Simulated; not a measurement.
## What a change does: single-point calculation on MoS2

System: MoS2 (3 atoms in the cell).
Method of run A: DFT LDA+U+J, scalar-relativistic, plane waves, PAW, U = 5 eV, J = 0.5 eV on Mo atom 1 d, spin-polarised.

The structure was built on a prototype by a generator; it need not be a known phase. Text and figures count atoms from 1; the logs count them from 0 in places.

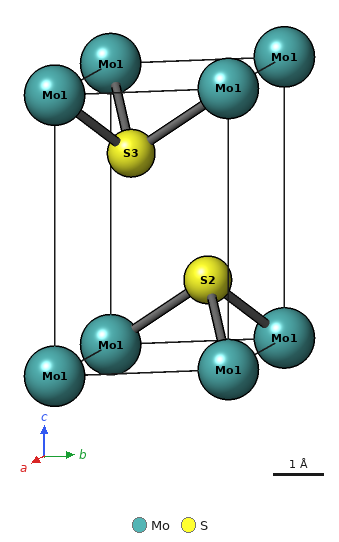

Fig. 1: The structure as given in the input (ball-and-stick view of the cell of the calculation, seen slightly off an axis; atoms are numbered from 1 in the order of the input). An atom can appear more than once, as a periodic image. Near neighbours in the periodic cell (some may lie outside the picture): Mo has 6 S at 2.52 Å; S has 3 Mo at 2.52 Å.

The input, run A:
```yaml
crystal:
  lattice:
    - [3.56394676, 0.0, 0.0]
    - [-1.78197338, 3.08646843, 0.0]
    - [0.0, 0.0, 5.74938582]
  atoms:
    - { symbol: Mo, position: [0.0, 0.0, 0.0], spin: 2.0 }
    - { symbol: S, position: [0.3333333333, 0.6666666667, 0.252] }
    - { symbol: S, position: [0.6666666667, 0.3333333333, 0.748] }
basis:
  ecutwfc: 420
  ecutrho_ratio: 4
kpoints:
  mp_grid: { grid: [6, 6, 4] }
hamiltonian:
  xc: lda
  hubbard: { sites: [{ site: 0, l: d, u: 5.0, j: 0.5 }] }
scf:
  occupations: { method: gaussian, width: 0.05 }
  lower_state_search: "off"
  max_iter: 150
output:
  forces: true
  stress: true
  eigenvalues: true
  populations: true
  hubbard: { sites: [{ site: 0, l: d }] }
magnetization:
  spin_polarized: true
```

Command:
```bash
dft run input.yaml --threads 2 --pin off --max-ram 3072MiB --backend cpu --events-out ev --progress --plain --runs-dir out
```

Hardware: 2 threads of Intel Xeon @ 2.90GHz (Ice Lake), 16 GiB of memory available, shared host.

Output, shortened to warnings, some set-up lines, iterations and results (run A):
```
Basis set: ecut = 420 eV, 1237 PW (Γ)
Symmetry: 12 space group operations
k-points: 24 of 144
Initial density: superposition of atomic densities (chi_scale 0.1, normalization cell)
[...]
SCF iter   1: F=—  HF=-6579.685264 eV  |F-HF|=—  |Δ(HF+E_count)|=         —  Δρ=5.65e-2 (↑5.65e-2 ↓4.19e-2)  dr2=8.68e0  dr2_m=3.85e-1  M=2.000 μB ∫|m|=2.222 μB  β_m=0.30  …
SCF iter   2: F=—  HF=-6578.585000 eV  |F-HF|=—  |Δ(HF+E_count)|=    1.10e0  Δρ=2.93e-2 (↑2.87e-2 ↓2.93e-2)  dr2=2.28e0  dr2_m=1.70e-1  M=2.000 μB ∫|m|=2.377 μB  β_m=1.00  …
SCF iter   3: F=—  HF=-6578.412439 eV  |F-HF|=—  |Δ(HF+E_count)|=   1.73e-1  Δρ=1.71e-2 (↑1.71e-2 ↓8.95e-3)  dr2=3.34e-1  dr2_m=5.49e-2  M=2.014 μB ∫|m|=2.868 μB  β_m=1.00  …
SCF iter   4: F=—  HF=-6578.604369 eV  |F-HF|=—  |Δ(HF+E_count)|=   1.92e-1  Δρ=1.58e-2 (↑1.58e-2 ↓9.19e-3)  dr2=7.46e-1  dr2_m=8.83e-3  M=2.000 μB ∫|m|=2.750 μB  β_m=0.30  …
SCF iter   5: F=—  HF=-6578.543786 eV  |F-HF|=—  |Δ(HF+E_count)|=   6.06e-2  Δρ=5.62e-3 (↑5.62e-3 ↓1.67e-3)  dr2=2.61e-2  dr2_m=6.39e-3  M=2.010 μB ∫|m|=3.010 μB  β_m=1.00  …
[... 5 lines ...]
SCF iter  11: F=—  HF=-6578.683428 eV  |F-HF|=—  |Δ(HF+E_count)|=   1.48e-4  Δρ=1.93e-4 (↑1.93e-4 ↓8.83e-5)  dr2=6.54e-6  dr2_m=9.87e-6  M=2.014 μB ∫|m|=3.135 μB  β_m=0.88  …
SCF iter  12: F=—  HF=-6578.683473 eV  |F-HF|=—  |Δ(HF+E_count)|=   4.56e-5  Δρ=5.03e-5 (↑5.03e-5 ↓4.61e-5)  dr2=2.74e-7  dr2_m=1.28e-6  M=2.014 μB ∫|m|=3.131 μB  β_m=0.94  …
SCF iter  13: F=-6578.683476 eV  HF=-6578.683476 eV  |F-HF|=4.47e-9  |Δ(HF+E_count)|=   2.99e-6  Δρ=1.25e-5 (↑1.25e-5 ↓6.21e-6)  dr2=7.31e-8  dr2_m=4.05e-8  M=2.014 μB …
SCF iter  14: F=-6578.683476 eV  HF=-6578.683477 eV  |F-HF|=1.36e-9  |Δ(HF+E_count)|=   5.56e-8  Δρ=3.91e-6 (↑3.91e-6 ↓1.03e-6)  dr2=1.28e-8  dr2_m=2.10e-9  M=2.014 μB …
SCF 1 converged in 14 iterations: F = -6578.683476 eV  dr2 = 1.28e-8
SCF converged after 14 iterations
Magnetization: 2.0144 μB (14.0072 up, 11.9928 down)
Absolute magnetization: 3.1274 μB (∫|ρ↑−ρ↓|, with the PAW one-centre terms)
Spin contamination: 0.4420 ħ² per cell (⟨S²⟩ above its minimum at these occupations)
Per-site moments (μB) at R_I (Å): [(1.9311517387360608, 1.0380796687912255), (-0.24173619602688098, 1.0380796687912255), (-0.2417361960268807, 1.0380796687912255)]
Free energy (F): -6578.683476 eV
Harris-Foulkes:  -6578.683477 eV  (|F-HF|=1.36e-9)
Internal energy: -6578.679782 eV  (E = F + TS)
E sigma→0 (E₀):  -6578.681629 eV
Entropy (-TS):   -0.003694 eV (-1.231 meV/atom)
Fermi energy:    7.486340 eV
--- Per-component energies (eV) ---
  E_band       = -216.967471
  E_kinetic    = 650.359878
  E_local      = -1894.846594  (includes V_loc(G=0)·N_el)
  E_nonlocal   = 208.569941
  E_hartree    = 691.091534
  E_xc         = -371.751249
  E_vxc        = -400.054072  (∫ρ·V_xc dr)
  E_hubbard    = 3.270503  (on-site DFT+U / exact-exchange correction)
  E_vhub       = -4.282585  (the Hubbard potential's part of the band-sum identity)
  E_paw        = -4227.441005  (= ΣΔE_a)
  E_vpaw       = -158.899813  (= ΣTr[D̂ρ^β])
  E_aug_tail   = 0.000038  (compensation charges beyond the density's cutoff)
  E_ewald      = -1638.712041
  E_core_change = 0.779211  (= ΣΔE_core)
  E_smearing   = -0.003694  (= −TS)
  E_closure    = 0.000000  (closes the sum)
  Σ components = -6578.683476   (vs F -6578.683476, Δ=0.00e0)
--- DFT+U+J on-site energies (Liechtenstein; fll double counting; per corrected site; eV) ---
  site 0 (l=d): U=5.0000  J=0.5000  Tr N=4.8104  E_int=46.536625  E_dc=43.266123  E_U=3.270503
--- Forces (eV/Å), atoms counted from 1 ---
  atom   1  Mo     0.00000000     0.00000000     0.00000000
  atom   2  S      0.00000000    -0.00000000    -0.64528900
  atom   3  S      0.00000000     0.00000000     0.64528900
  max |Σ_I F_I| component: 4.63e-18 eV/Å
--- Stress (GPa, compression-positive) ---
       -6.013516       0.000000       0.000000
        0.000000      -6.013516       0.000000
        0.000000       0.000000      -8.992388
  P = ⅓ Tr σ = -7.0065 GPa (-70.065 kbar)
Occupation matrices written to [file]
--- Löwdin populations: 3 sites ---
  site symbol       q [e]    m [muB]
     0     Mo     13.3702     2.6802
     1      S      6.2403    -0.3463
     2      S      6.2403    -0.3463
  spilling = 0.005739 (of n_electrons = 26.000000)
--- Occupation matrices: 1 shell (run DFT+U table (all-electron-ortho-atomic); ε = 7.74e-3) ---
  Mo0 d_4D: site group D3d (-3m)
  Mo0 d_4D up     Tr n = 3.7225  λ = 0.495 0.495 0.908 0.912 0.912  [2× xz 0.35 (Eg 1.00) Eg(1.00) | 3× z2 0.33 (T2g 1.00) Eg(0.67)]
[...]
```

For run B the input was changed thus:
```diff
-    - { symbol: Mo, position: [0.0, 0.0, 0.0], spin: 2.0 }
+    - { symbol: Mo, position: [0.0, 0.0, 0.0] }
+  initial_magnetization: 0.0
+  spin_locking: { lock_magnetization: hard }
```

What does this change do to the results?

The total moment is fixed by the input in run B, so the state need not be the lowest. With the same functional and potentials, run B lies 387.5 meV per atom higher. The net moment of the cell goes from 2.01 to 0.00 μB. The pressure goes from −7.01 to −16.10 GPa. The largest force goes from 0.645 to 0.919 eV/Å. The SCF takes 39 iterations against 14. On the same kind of shared host run B took about 3 times as long.

Output, shortened to warnings, some set-up lines, iterations and results (run B):
```
Warning: output.stress: scf.convergence.dr2_threshold = 1e-7 eV (the SCF's general default) is looser than the 3e-10 eV advised for a printed stress (1e-10 eV for each atom of the cell: 3). What an SCF threshold leaves in a stress goes as its square root, and in the free energy as the threshold itself, and one threshold admits the most on a small cell: of the crystals measured, under no hybrid …
Basis set: ecut = 420 eV, 1237 PW (Γ)
Symmetry: 12 space group operations
k-points: 24 of 144
Initial density: superposition of atomic densities (chi_scale 0.1, normalization cell, long waves kept (reshape's long-wave potential 0.03 eV rms))
[...]
SCF iter   1: F=—  HF=-6578.415807 eV  |F-HF|=—  |Δ(HF+E_count)|=         —  Δρ=3.33e-2 (↑3.33e-2 ↓3.33e-2)  dr2=4.35e0  dr2_m=0.00e0  M=0.000 μB ∫|m|=0.000 μB  β_m=0.30  …
SCF iter   2: F=—  HF=-6577.718233 eV  |F-HF|=—  |Δ(HF+E_count)|=   6.98e-1  Δρ=1.83e-2 (↑1.83e-2 ↓1.83e-2)  dr2=9.97e-1  dr2_m=0.00e0  M=0.000 μB ∫|m|=0.000 μB  β_m=0.43  …
SCF iter   3: F=—  HF=-6577.518186 eV  |F-HF|=—  |Δ(HF+E_count)|=   2.00e-1  Δρ=7.39e-3 (↑7.39e-3 ↓7.39e-3)  dr2=2.46e-1  dr2_m=0.00e0  M=0.000 μB ∫|m|=0.000 μB  β_m=0.72  …
SCF iter   4: F=—  HF=-6577.494295 eV  |F-HF|=—  |Δ(HF+E_count)|=   2.39e-2  Δρ=4.39e-3 (↑4.39e-3 ↓4.39e-3)  dr2=7.52e-2  dr2_m=0.00e0  M=0.000 μB ∫|m|=0.000 μB  β_m=0.86  …
SCF iter   5: F=—  HF=-6577.481537 eV  |F-HF|=—  |Δ(HF+E_count)|=   1.28e-2  Δρ=1.01e-3 (↑1.01e-3 ↓1.01e-3)  dr2=6.88e-3  dr2_m=0.00e0  M=0.000 μB ∫|m|=0.000 μB  β_m=0.93  …
[... 30 lines ...]
SCF iter  36: F=—  HF=-6577.521094 eV  |F-HF|=—  |Δ(HF+E_count)|=   3.82e-6  Δρ=1.03e-5 (↑1.03e-5 ↓1.03e-5)  dr2=2.46e-7  dr2_m=0.00e0  M=0.000 μB ∫|m|=0.000 μB  ethr=8.21e-8 …
SCF iter  37: F=—  HF=-6577.521094 eV  |F-HF|=—  |Δ(HF+E_count)|=   1.88e-7  Δρ=2.75e-6 (↑2.75e-6 ↓2.75e-6)  dr2=4.30e-8  dr2_m=0.00e0  M=0.000 μB ∫|m|=0.000 μB  …
SCF iter  38: F=-6577.521094 eV  HF=-6577.521094 eV  |F-HF|=2.64e-11  |Δ(HF+E_count)|=   1.20e-8  Δρ=3.57e-7 (↑3.57e-7 ↓3.57e-7)  dr2=2.64e-10  dr2_m=0.00e0  M=0.000 μB …
SCF iter  39: F=-6577.521094 eV  HF=-6577.521094 eV  |F-HF|=3.27e-11  |Δ(HF+E_count)|=  9.09e-13  Δρ=3.57e-7 (↑3.57e-7 ↓3.57e-7)  dr2=2.68e-10  dr2_m=0.00e0  M=0.000 μB …
SCF 1 converged in 39 iterations: F = -6577.521094 eV  dr2 = 2.68e-10
SCF converged after 39 iterations
Stability not told: the lowest value that the SCF's own minimisation read on its close, -3.1e-1 (residual 1.7e-3), is negative, and the SCF did not go on along it: a lower state can lie there
Magnetization: 0.0000 μB (13.0000 up, 13.0000 down)
Absolute magnetization: 0.0000 μB (∫|ρ↑−ρ↓|)
Spin contamination: 0.0000 ħ² per cell (⟨S²⟩ above its minimum at these occupations)
Per-site moments (μB) at R_I (Å): [(0.0, 1.0380796687912255), (0.0, 1.0380796687912255), (0.0, 1.0380796687912255)]
Free energy (F): -6577.521094 eV
Harris-Foulkes:  -6577.521094 eV  (|F-HF|=3.27e-11)
Internal energy: -6577.516100 eV  (E = F + TS)
E sigma→0 (E₀):  -6577.518597 eV
Entropy (-TS):   -0.004994 eV (-1.665 meV/atom)
Fermi energy:    8.062745 (↑ 8.062745, ↓ 8.062745) eV
--- Per-component energies (eV) ---
  E_band       = -218.694760
  E_kinetic    = 645.499426
  E_local      = -1885.714622  (includes V_loc(G=0)·N_el)
  E_nonlocal   = 206.358339
  E_hartree    = 685.783700
  E_xc         = -370.537380
  E_vxc        = -398.399372  (∫ρ·V_xc dr)
  E_hubbard    = 5.242979  (on-site DFT+U / exact-exchange correction)
  E_vhub       = -0.616637  (the Hubbard potential's part of the band-sum identity)
  E_paw        = -4226.215751  (= ΣΔE_a)
  E_vpaw       = -157.389085  (= ΣTr[D̂ρ^β])
  E_aug_tail   = 0.000039  (compensation charges beyond the density's cutoff)
  E_ewald      = -1638.712041
  E_core_change = 0.779211  (= ΣΔE_core)
  E_smearing   = -0.004994  (= −TS)
  E_closure    = -0.000000  (closes the sum)
  Σ components = -6577.521094   (vs F -6577.521094, Δ=0.00e0)
--- DFT+U+J on-site energies (Liechtenstein; fll double counting; per corrected site; eV) ---
  site 0 (l=d): U=5.0000  J=0.5000  Tr N=4.9345  E_int=51.969772  E_dc=46.726793  E_U=5.242979
--- Forces (eV/Å), atoms counted from 1 ---
  atom   1  Mo     0.00000000    -0.00000000     0.00000000
  atom   2  S     -0.00000000     0.00000000    -0.91850537
  atom   3  S      0.00000000    -0.00000000     0.91850537
  max |Σ_I F_I| component: 1.16e-18 eV/Å
--- Stress (GPa, compression-positive) ---
      -19.678335       0.000000       0.000000
        0.000000     -19.678335      -0.000000
        0.000000      -0.000000      -8.940841
  P = ⅓ Tr σ = -16.0992 GPa (-160.992 kbar)
Occupation matrices written to [file]
--- Löwdin populations: 3 sites ---
  site symbol       q [e]    m [muB]
     0     Mo     13.4862     0.0000
     1      S      6.1745     0.0000
     2      S      6.1745     0.0000
  spilling = 0.006338 (of n_electrons = 26.000000)
--- Occupation matrices: 1 shell (run DFT+U table (all-electron-ortho-atomic); ε = 1.33e-2) ---
  Mo0 d_4D: site group D3d (-3m)
[...]
```

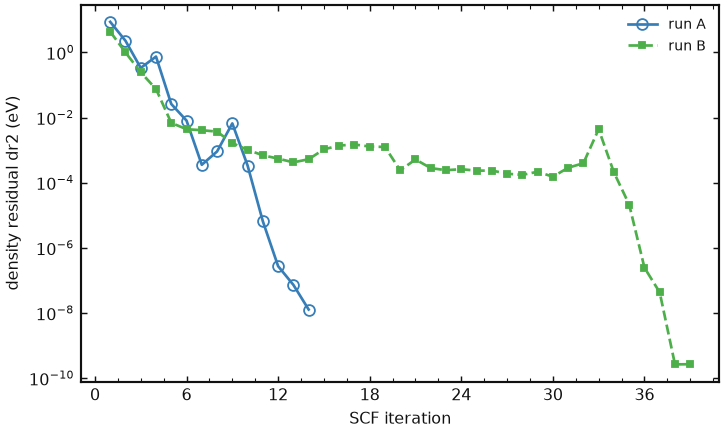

Fig. 2: Convergence of the two runs: density residual dr2 against the SCF iteration. Run A takes 14 iterations in all, and run B takes 39.

The two runs side by side:

| quantity | run A | run B |
| --- | --- | --- |
| outcome | converged | converged |
| free energy per atom (eV) | −2192.8945 | −2192.5070 |
| energy per atom, smearing taken to zero (eV) | −2192.8939 | −2192.5062 |
| gap on the mesh (eV) | 0.00 | 0.00 |
| net moment of the cell (μB) | 2.01 | 0.00 |
| absolute moment of the cell (μB) | 3.13 | 0.00 |
| pressure (GPa) | −7.01 | −16.10 |
| largest force (eV/Å) | 0.645 | 0.919 |
| SCF iterations | 14 | 39 |
| irreducible k-points | 24 | 24 |
| plane waves at Γ | 1237 | 1237 |
| wall time (shared host) | 2.5 s | 7.3 s |

For run A: The cell is under a tension of 7.0 GPa at this level, so it is not at its volume of zero pressure. For run B: Warnings: the SCF threshold is looser than advised for the printed stress.
